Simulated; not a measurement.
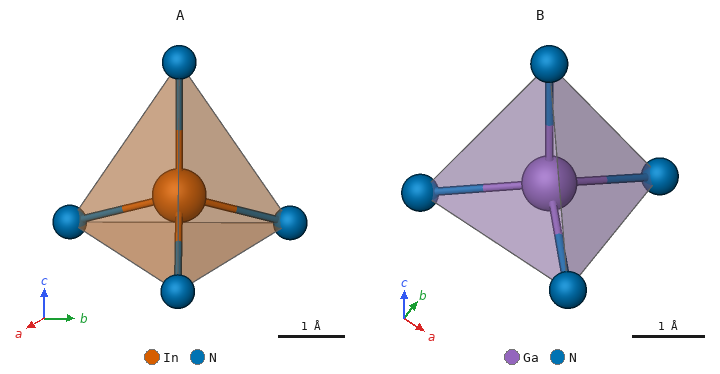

Coordination polyhedra in InGaN₂ (P3m1). The shape measure S (0 to 100) is the computed least-squares distance from an ideal polyhedron; S = 0 means ideal. Source: the end point of a relaxation with DFT, r2SCAN, plane waves, PAW; the starting structure was generated, so it need not be a known form of this composition.

Which coordination does each panel show?

A. InN4: a slightly distorted tetrahedron (coordination number 4, S = 0.20; next best see-saw, S = 9.0); mean bond 2.12 Å.
B. GaN4: a slightly distorted tetrahedron (coordination number 4, S = 0.18; next best see-saw, S = 9.1); mean bond 2.00 Å.

Run time: the r2SCAN relaxation behind this (4 atoms in its input) took 63 s on 2 threads of Intel Xeon Platinum 8375C (Ice Lake), with a peak memory of 0.6 GiB. The host was shared, so the time is rough. The program was a development build.
